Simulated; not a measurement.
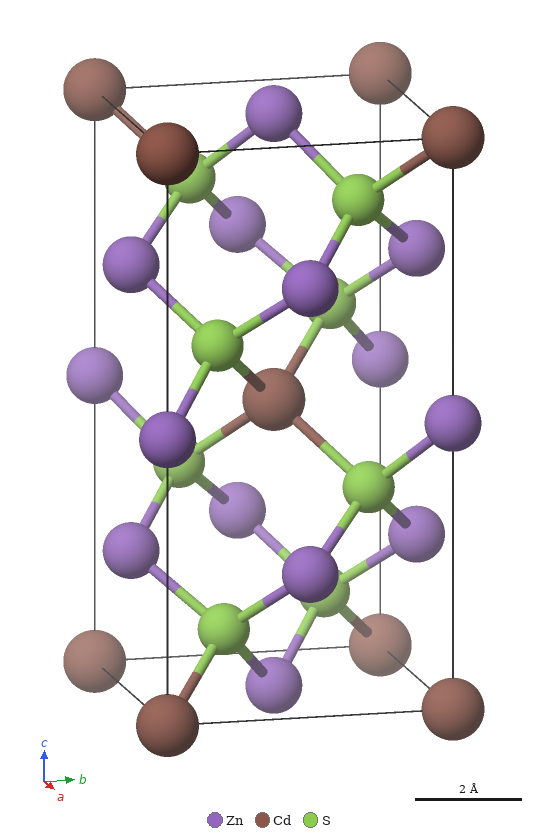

We look at a ball-and-stick model of the crystal slightly off an axis. Atoms at the boundary of the conventional unit cell (the box) are drawn once for each face, edge or corner they touch. Cell: a = 5.57 Å, b = 5.57 Å, c = 11.09 Å, α = 90.00°, β = 90.00°, γ = 90.00°.

It goes back to a structure type filled with these elements by a generator (whether the compound takes this form wasn't checked). Earlier steps of the study, as a rule a relaxation of our own, may have changed the cell and positions, so they can lie some per cent off the listed ones. It was run through an electronic-structure code as a DFT input.

Explain the picture.

Answer. The formula is Zn3CdS4. It is body-centred tetragonal, space group I-42m (No. 121). The cell has 16 atoms, namely 6 Zn, 2 Cd, 8 S. The coordination shell of Zn holds four S in a distorted tetrahedral arrangement at about 2.4 Å. The coordination shell of Cd holds four S in a tetrahedral arrangement at about 2.5 Å. The neighbours of S are three Zn and one Cd in a distorted tetrahedral arrangement (about 2.4 Å to Zn, 2.5 Å to Cd). The bonds build a three-dimensional framework.

The calculation used DFT PBE, scalar-relativistic, plane waves, PAW, with a basis cut at 420 eV, k-points about 0.20 Å⁻¹ apart, Gaussian smearing of 0.02 eV, no spin polarisation.

Is the electronic structure metallic or gapped?

Answer. A semiconductor at this level, with a gap of 1.68 eV, direct.

Predict the Bader charges.

Answer. Zn +0.89 e; Cd +0.85 e; S -0.88 e.

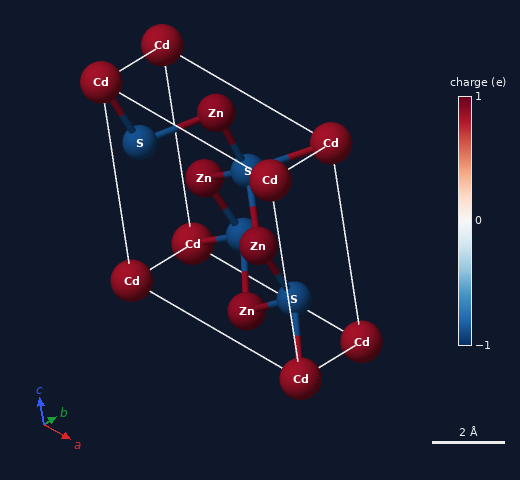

The atoms coloured by those charges. The run's cell of 8 atoms is drawn in a reduced setting, so axes and origin can differ from the first picture.

Can this geometry be taken as optimised?

Answer. Yes. The largest force is 0.01 eV/Å. The pressure is 0.0 GPa, close to zero.

Run time: the PBE single point behind this (8 atoms in its input) needed 63 s on 4 threads of Intel Xeon Platinum 8375C (Ice Lake), with a peak memory of 1.4 GiB. Launch command: `dft run input.yaml --threads 4 --pin off --max-ram 8192MiB --backend cpu --events-out ev --progress --plain --runs-dir out`. The host was shared, so the time is rough. The program was a development build.
